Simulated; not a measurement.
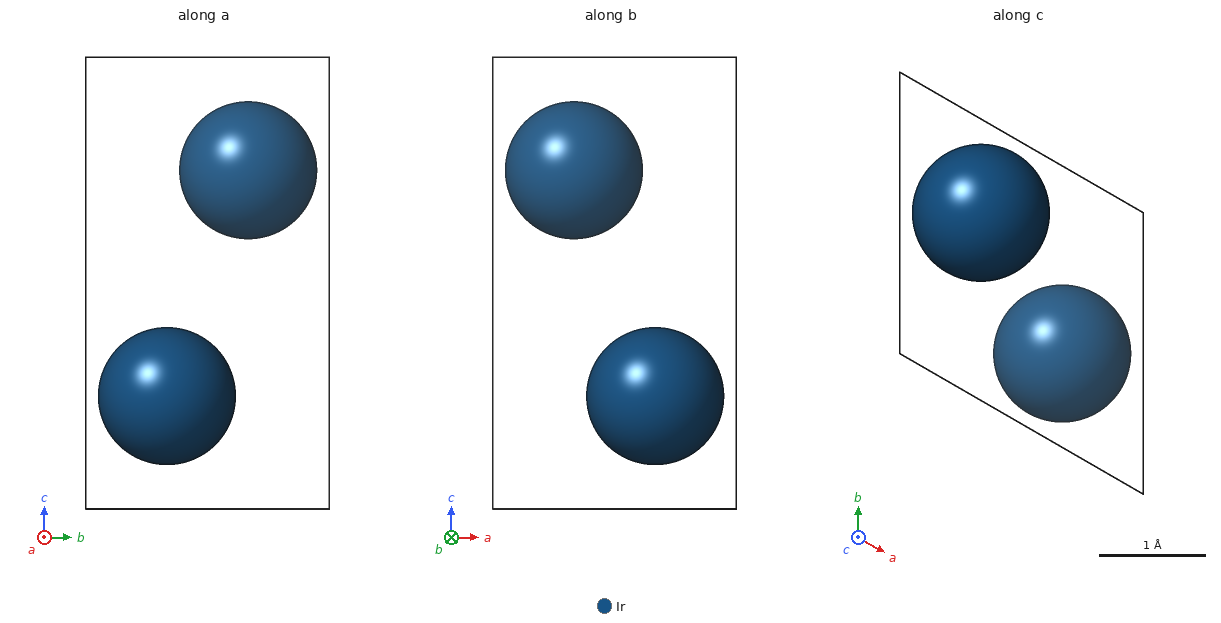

An orthographic spheres-only view of the structure, along the a axis, along the b axis and along the c axis. The outline marks the conventional unit cell.

Lattice parameters: a = 2.676 Å, b = 2.676 Å, c = 4.294 Å, α = 90.00°, β = 90.00°, γ = 120.00°.

**Express the structure as a table of Wyckoff sites.**

Space group P6_3/mmc (No. 194).
```
atom  site       x       y       z
  Ir    2d  0.3333  0.6667  0.7500
```

Origin of the cell: a structure type filled with this element by a generator (whether the element takes this form wasn't checked). It was relaxed at fixed volume with the program, DFT HSE06, scalar-relativistic, plane waves, PAW.

At this level of theory the cell isn't at rest (compressed, at 24 GPa), so its distances can differ from those at equilibrium, the more so the softer the solid.

The HSE06 fixed-volume relaxation behind this (2 atoms in its input) took 58 s on 4 threads (processor not recorded). The program was a development build.
